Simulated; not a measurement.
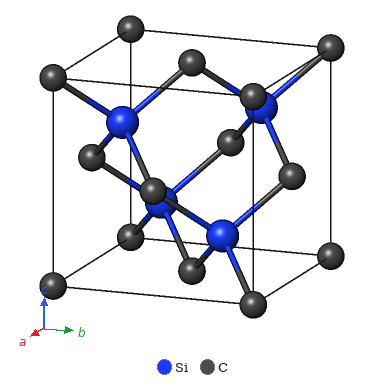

System: SiC, space group F-43m (No. 216) (cell built by us, not taken from a database). The picture shows the conventional cell.

Structure:
```cif
data_structure
_symmetry_space_group_name_H-M 'P 1'
_symmetry_Int_Tables_number 1
_cell_length_a 3.0968
_cell_length_b 3.0968
_cell_length_c 3.0968
_cell_angle_alpha 60.000
_cell_angle_beta 60.000
_cell_angle_gamma 60.000
_cell_volume 21.00
loop_
_atom_site_label
_atom_site_type_symbol
_atom_site_fract_x
_atom_site_fract_y
_atom_site_fract_z
_atom_site_occupancy
Si1 Si 0.75000 0.75000 0.75000 1
C1 C 0.00000 0.00000 0.00000 1
```

One of the inputs:
```
crystal:
  lattice:
    - [0.0, 2.167639263, 2.167639263]
    - [2.167639263, 0.0, 2.167639263]
    - [2.167639263, 2.167639263, 0.0]
  atoms:
    - { symbol: Si, position: [0.75, 0.75, 0.75] }
    - { symbol: C, position: [0.0, 0.0, 0.0] }
basis:
  ecutwfc: 420
kpoints:
  mp_grid: { grid: [10, 10, 10] }
hamiltonian:
  xc: pbe
scf:
  occupations: { method: gaussian, width: 0.02 }
output:
  forces: true
  stress: true
  eigenvalues: true
```

Launched with:
```bash
dft run input.yaml --threads 1 --pin off --max-ram 2560MiB --backend cpu --events-out ev --progress --plain --runs-dir out
```

Method: third-order Birch-Murnaghan fit to density functional energies at scaled volumes of the given relaxed cell, shape and atoms relaxed at each volume (as far as symmetry leaves them free); energies count from the fitted minimum; plane waves with PAW datasets, Γ-centred k mesh. Level: PBE, no spin polarisation.

wave cutoff 420 eV; k mesh 10×10×10; occupations Gaussian; smearing width 0.02 eV.

What does the calculation give for the energy above the minimum and pressure against volume? The volume takes the values 9.240, 9.555, 9.870, 10.185, 10.500, 10.815, 11.130, 11.550 Å³/atom.

A third-order Birch–Murnaghan fit gives V0 = 10.50 Å³/atom, B0 = 212 GPa and B′ = 3.9. The energy above the minimum is 123.8 meV/atom at volume 9.240 Å³/atom and 59.3 meV/atom at 11.550 Å³/atom; the lowest computed point is at volume 10.500 Å³/atom (0.0 meV/atom), and no other minimum shows. The pressure falls from 34.87 GPa at volume 9.240 Å³/atom to −16.74 GPa at 11.550 Å³/atom, and changes sign near 10.50 Å³/atom.

| volume (Å³/atom) | energy above the minimum (meV/atom) | pressure (GPa) |
| --- | --- | --- |
| 9.240 | 123.8 | 34.87 |
| 9.555 | 66.0 | 24.14 |
| 9.870 | 27.9 | 14.89 |
| 10.185 | 6.7 | 6.91 |
| 10.500 | 0.0 | 0.03 |
| 10.815 | 5.9 | −5.90 |
| 11.130 | 22.7 | −11.01 |
| 11.550 | 59.3 | −16.74 |

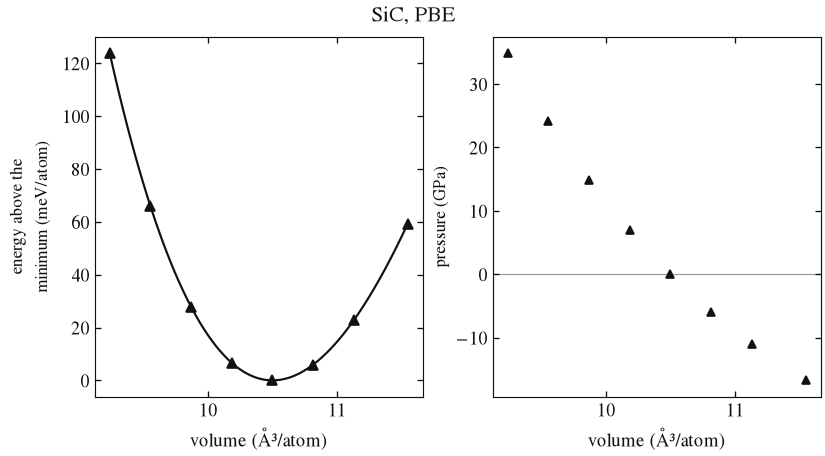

Wall-clock times with 2 atoms in the input, where recorded: PBE single point (7 runs), 1.7 to 2.6 s each; PBE cell relaxation, 4.8 s. They ran on one thread of Arm Neoverse N1. This isn't a like-for-like benchmark. The hosts were shared with other jobs. The program was a development build.
